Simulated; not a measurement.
# Band-structure calculation, with input and output: Cs

The run: band-structure calculation of Cs (Fm-3m, 1 atom in the cell). Method and program: DFT, PBEsol, all-electron LAPW, scalar-relativistic, no spin polarisation.

It belongs to a series of runs on one base structure; here: functional pbesol. Figures and captions count atoms from 1; the log counts them from 0 in places.

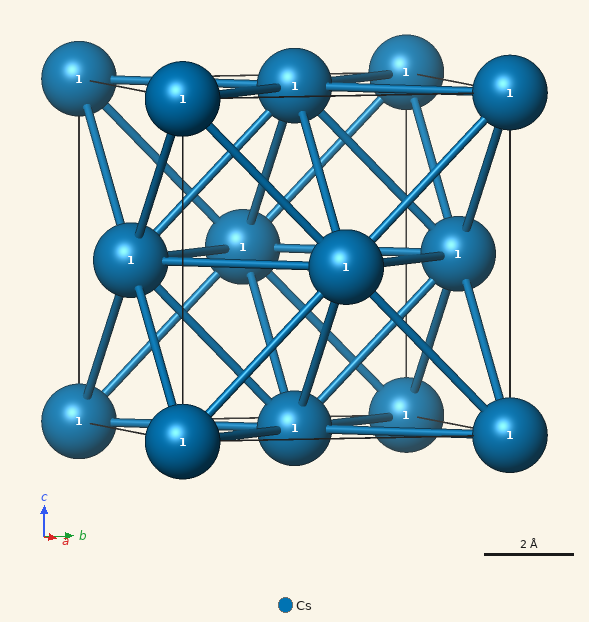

Fig. 1: The input geometry (ball-and-stick view of the cell 4 times as large as that of the calculation, set on its symmetry axes, seen at an oblique angle; atoms are numbered from 1 in the order of the input). An atom can appear more than once, as a periodic image. Near neighbours in the periodic cell (some may lie outside the picture): Cs has 12 Cs at 5.48 Å.

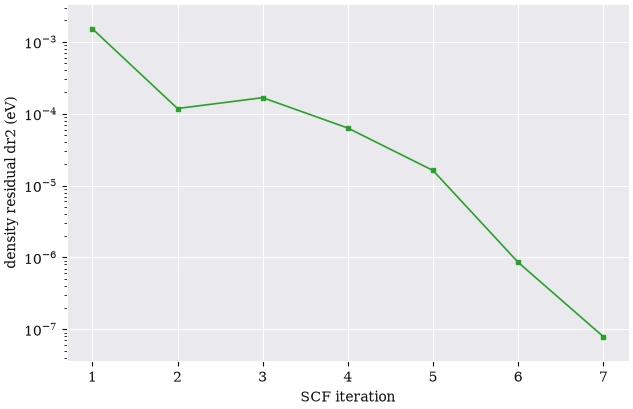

Fig. 2: Convergence of the self-consistent field: density residual dr2 against the SCF iteration. The residual falls almost steadily, with no more than small rises.

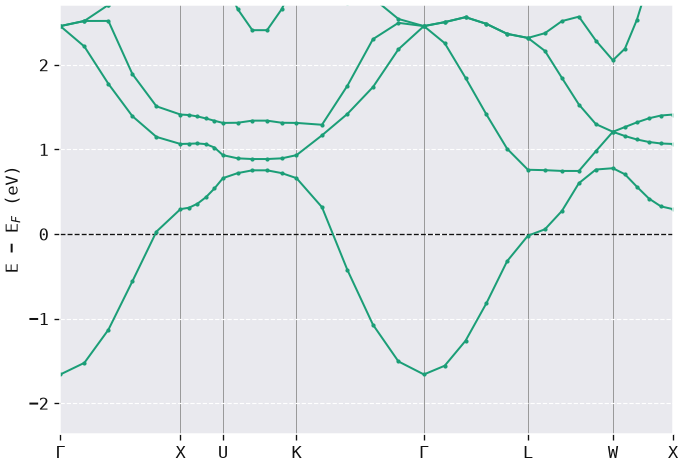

Fig. 3: Band structure along Γ–X–U–K–Γ–L–W–X, with energies from the Fermi level. Bands cross the Fermi level: a metal at this level of theory.

The input and output of the run follow.

Input file
```yaml
crystal:
  lattice:
    - [0.0, 3.8784308267, 3.8784308267]
    - [3.8784308267, 0.0, 3.8784308267]
    - [3.8784308267, 3.8784308267, 0.0]
  atoms:
    - { symbol: Cs, position: [0.0, 0.0, 0.0] }
kpoints:
  mp_grid: { grid: [12, 12, 12] }
  band_path:
    path:
      - [0.0, 0.0, 0.0]
      - [0.5, 0.0, 0.5]
      - [0.625, 0.25, 0.625]
      - [0.375, 0.375, 0.75]
      - [0.0, 0.0, 0.0]
      - [0.5, 0.5, 0.5]
      - [0.5, 0.25, 0.75]
      - [0.5, 0.0, 0.5]
    npoints: 5
scf:
  occupations: { method: fermi_dirac, width: 0.05 }
hamiltonian:
  xc: pbesol
  pseudopotentials: { kind: all_electron, lapw: { basis_error: 0.00025 } }
output:
  forces: true
  stress: true
  eigenvalues: true
```

Launch command:
```bash
dft run input.yaml --threads 1 --pin off --max-ram 2048MiB --backend cpu --events-out ev --progress --plain --runs-dir out
```

What the program printed
```
LAPW: plane waves up to 3.596 Å⁻¹, error target 2.5e-4 eV per atom; small_component_spin mean_spin; Cs in spheres of 2.742 Å, 19 of its electrons in bands, Dirac shells [] (how accurate: hamiltonian.pseudopotentials.lapw.basis_error, Limitations)
Engine: dft, aarch64-unknown-linux-gnu
Pseudopotentials: kind: all_electron
Pseudopotential: Cs, LAPW, valence charge 19, lapw/all_electron/scalar/gaussian/Cs, Koelling and Harmon's equation, gaussian nucleus
Functional definition: PBEsol
  exchange = pbesol_x
  correlation = pbesol_c
Crystal: 1 atoms, lattice volume = 116.680 Å³
Basis set: ecut = 49.28096587807169 eV, 89 PW (Γ), exchange–correlation at level 2
Bands: 14, of which v1, the nominal top of the filled ones, is band 10 counted from 1 (9 counted from 0)
Symmetry: 48 space group operations
Space group: Fm-3m (ITA 225), of the structure as read, at distance tolerance 4.9e-5 Å
k-points: 72 of 1728
Non-local potential: Cs, projectors of the file, none
Initial density: superposition of atomic densities (chi_scale 0.1, normalization cell)
Initial wavefunctions: plane waves of lowest kinetic energy (no species holds an atomic orbital)
Functional: x = pbesol(κ = 0.804, μ = 0.12345679012345678), c = pbesol(β = 0.046)
iter 1 solved again at ethr=8.00e-6 eV; its pass at ethr=1.00e-1 eV (dr2=1.52e-3 eV) is discarded
SCF iter   1: F=—  HF=-211800.610567 eV  |F-HF|=—  |Δ(HF+E_count)|=         —  Δρ=7.00e-4  dr2=1.52e-3  ethr=8.00e-6  ⟨swp⟩=4.8  Hψ=7221  notcnv=0
preconditioner: auto → LDOS  [metal: Δε(μ)=0.023 eV  Ē_g=2.643 eV  σ=0.050 eV  W_gap=0.11  n_scr=14 (ndim 8)  ℏωp=3.4 eV  f_vac=0.049  D(μ)=1.29/eV (n_scr^D=8)  β→1.0]
iter 2 solved again at ethr=6.21e-7 eV; its pass at ethr=8.00e-6 eV (dr2=1.18e-4 eV) is discarded
SCF iter   2: F=—  HF=-211800.610830 eV  |F-HF|=—  |Δ(HF+E_count)|=   2.63e-4  Δρ=1.94e-4  dr2=1.18e-4  ethr=6.21e-7  ⟨swp⟩=2.0  Hψ=5308  notcnv=0
preconditioner: auto → Kerker (q_TF=auto, 2.016 Å⁻¹)  [metal: Δε(μ)=0.022 eV  Ē_g=2.631 eV  σ=0.050 eV  W_gap=0.11  n_scr=14 (ndim 8)  ℏωp=3.4 eV  f_vac=0.003  D(μ)=1.29/eV (n_scr^D=8)  β→0.5]
SCF iter   3: F=—  HF=-211800.610256 eV  |F-HF|=—  |Δ(HF+E_count)|=   5.74e-4  Δρ=2.10e-4  dr2=1.67e-4  ethr=6.19e-7  ⟨swp⟩=2.2  Hψ=3316  notcnv=0
SCF iter   4: F=—  HF=-211800.610321 eV  |F-HF|=—  |Δ(HF+E_count)|=   6.46e-5  Δρ=1.19e-4  dr2=6.31e-5  ethr=6.19e-7  ⟨swp⟩=2.0  Hψ=3302  notcnv=0
SCF iter   5: F=—  HF=-211800.610346 eV  |F-HF|=—  |Δ(HF+E_count)|=   2.50e-5  Δρ=5.62e-5  dr2=1.62e-5  ethr=3.32e-7  ⟨swp⟩=2.0  Hψ=3304  notcnv=0
SCF iter   6: F=—  HF=-211800.610351 eV  |F-HF|=—  |Δ(HF+E_count)|=   5.03e-6  Δρ=1.58e-5  dr2=8.53e-7  ethr=8.53e-8  ⟨swp⟩=2.8  Hψ=3358  notcnv=0
SCF iter   7: F=-211800.610351 eV  HF=-211800.610351 eV  |F-HF|=5.34e-8  |Δ(HF+E_count)|=   2.23e-7  Δρ=5.54e-6  dr2=7.89e-8  ethr=4.49e-9  ⟨swp⟩=2.1  Hψ=3309  notcnv=0
SCF 1 converged in 7 iterations: F = -211800.610351 eV  dr2 = 7.89e-8
NSCF: frozen V_eff on 36 k-points
SCF converged after 7 iterations
Free energy (F): -211800.610351 eV
Harris-Foulkes:  -211800.610351 eV  (|F-HF|=5.34e-8)
Internal energy: -211800.599880 eV  (E = F + TS)
E sigma→0 (E₀):  -211800.605116 eV
Entropy (-TS):   -0.010471 eV (-10.471 meV/atom)
Fermi energy:    3.149655 eV
--- Per-component energies (eV) ---
  E_band       = -764.309444
  E_kinetic    = 225143.016990
  E_xc         = -5153.719077
  E_electrostatic = -431789.897793  (all electrons and nuclei)
  E_smearing   = -0.010471  (= −TS)
  E_closure    = 0.000000  (closes the sum)
  E_atoms      = -211799.681547  (free atoms, spherical and without spin; not in F)
  Σ components = -211800.610351   (vs F -211800.610351, Δ=0.00e0)
  Basis errors (estimates in eV, not in F): energy 5.2e-5 per atom: plane waves 5.1e-5 (2.6e-5 summed), levels above the bands 2.8e-31, relativity 1.8e-9, radial functions 1.7e-6, core shells 7.3e-10; eigenvalues (radial functions only) 9.9e-7; not estimated: angular momenta, meshes, grids; target (lapw.basis_error) 2.5e-4; muffin-tin radii Cs 2.742 Å
--- Forces (eV/Å), atoms counted from 1 ---
  atom   1  Cs     0.00000000    -0.00000000     0.00000000
  max |Σ_I F_I| component: 4.11e-33 eV/Å
--- Stress (GPa, compression-positive) ---
       -0.122167      -0.000000      -0.000000
       -0.000000      -0.122167       0.000000
       -0.000000       0.000000      -0.122167
  P = ⅓ Tr σ = -0.1222 GPa (-1.222 kbar)
--- Band table (eV; the first three rows and the last of 72) ---
  k-point 0: bands = ["-68.0693", "-68.0693", "-68.0692", "-68.0692", "-68.0692", "-20.6952", "-7.4149", "-7.4149", "-7.4149", "1.4901", "5.6080", "5.6080", "5.6080", "6.6894"]
  k-point 1: bands = ["-68.0693", "-68.0693", "-68.0692", "-68.0692", "-68.0692", "-20.6949", "-7.4239", "-7.4161", "-7.4161", "1.5620", "5.4625", "5.6418", "5.6418", "6.6200"]
  k-point 2: bands = ["-68.0693", "-68.0693", "-68.0692", "-68.0692", "-68.0692", "-20.6938", "-7.4482", "-7.4194", "-7.4194", "1.7706", "5.1407", "5.7048", "5.7048", "6.5190"]
  k-point 71: bands = ["-68.0693", "-68.0693", "-68.0692", "-68.0692", "-68.0692", "-20.6877", "-7.5000", "-7.5000", "-7.4636", "3.9279", "4.3587", "4.3587", "5.2038", "7.5070"]
```

Key numbers

```json
{"quantity": "outcome", "value": "converged"}
{"quantity": "space group (tolerance 0.01 Å)", "value": "Fm-3m (225)"}
{"quantity": "electrons in bands", "value": "19"}
{"quantity": "free energy", "value": "−211800.6104 eV"}
{"quantity": "Fermi energy", "value": "3.150 eV"}
{"quantity": "pressure", "value": "−0.12 GPa"}
{"quantity": "electronic character", "value": "metal"}
{"quantity": "largest force (length of the vector)", "value": "under 0.001 eV/Å"}
{"quantity": "hardware", "value": "1 thread of Arm Neoverse V1, 24 GiB of memory available, shared host"}
{"quantity": "wall time", "value": "5 s"}
{"quantity": "peak memory", "value": "0.23 GiB"}
```
